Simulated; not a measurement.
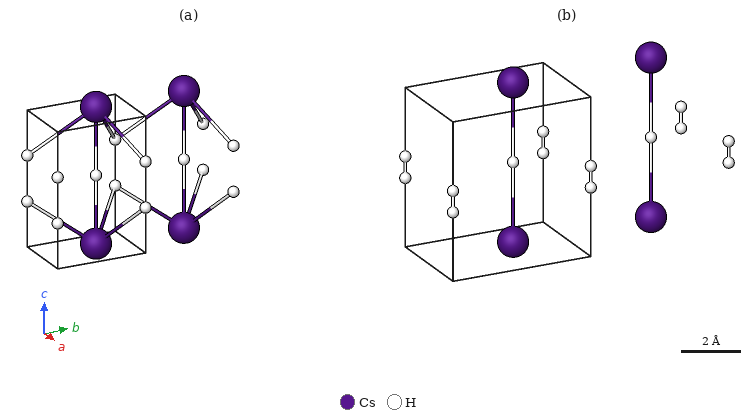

The structure of crystalline CsH3 (a generated structure, set up in P-6m2) (coarse preliminary run) before (left) and after (right) a relaxation, at one scale.

The picture is a ball-and-stick view of the cell of the calculation, repeated 1 × 2 × 1 with one cell outlined, seen slightly off an axis.

The calculation used an electronic-structure code, DFT PBE, scalar-relativistic, plane waves, PAW.

Input
```yaml
crystal:
  lattice:
    - [4.21499756, 0.0, 0.0]
    - [-2.10749878, 3.65029496, 0.0]
    - [0.0, 0.0, 4.77459503]
  atoms:
    - { symbol: Cs, position: [0.33333333, 0.66666667, 0.0] }
    - { symbol: H, position: [0.0, 0.0, 0.66819059] }
    - { symbol: H, position: [0.0, 0.0, 0.33180941] }
    - { symbol: H, position: [0.33333333, 0.66666667, 0.5] }
basis:
  ecutwfc: 420
kpoints:
  mp_grid: { grid: [6, 6, 4] }
hamiltonian:
  xc: pbe
scf:
  occupations: { method: gaussian, width: 0.1 }
  lower_state_search: "off"
output:
  forces: true
  stress: true
  eigenvalues: true
relax:
  adjacent_minimum: "off"
  f_tol: 0.04
  max_steps: 70
  cell: { stress_tol: 0.4 }
```

Launched with:
```bash
dft run input.yaml --threads 1 --pin off --max-ram 2048MiB --backend cpu --events-out ev --progress --plain --runs-dir out
```

**What changed between the two?**

The largest moves relative to the cell, 0.56 Å, are those of H2 and H3. H2 goes along −c. Cs stays in place. The drawn cell changes as follows: a = b 4.215 → 6.611 Å (+56.8 %), c 4.775 → 5.562 Å (+16.5 %); the volume changes by +186.6 %. Near-neighbour distances that change, for instance: Cs1–H2 2.904 → 4.513 Å, H2–H3 1.606 → 0.748 Å, Cs1–H4 2.387 → 2.781 Å. New near contacts form: H2–H3 (1.61 → 0.75 Å). Near contacts open: Cs1–H2 (2.90 → 4.51 Å), Cs1–H3 (2.90 → 4.51 Å). The space group stays P-6m2 (No. 187). After 18 accepted moves (22 points after the start) the energy has fallen by 878 meV per atom. Largest force component: 2 eV/Å at the start, 0.021 eV/Å at the end. Pressure: 0.62 GPa at the start and 0.12 GPa at the end. The line search rejected the trial step at point 3 of the run, counted from 0. At 3 points the geometry stayed and the basis and grid were re-selected for the new cell (energy shift of 40.5 meV per atom at most each time). Cost: 56 s on 1 thread of Arm Neoverse V2, on a shared host, peak memory 0.39 GiB.
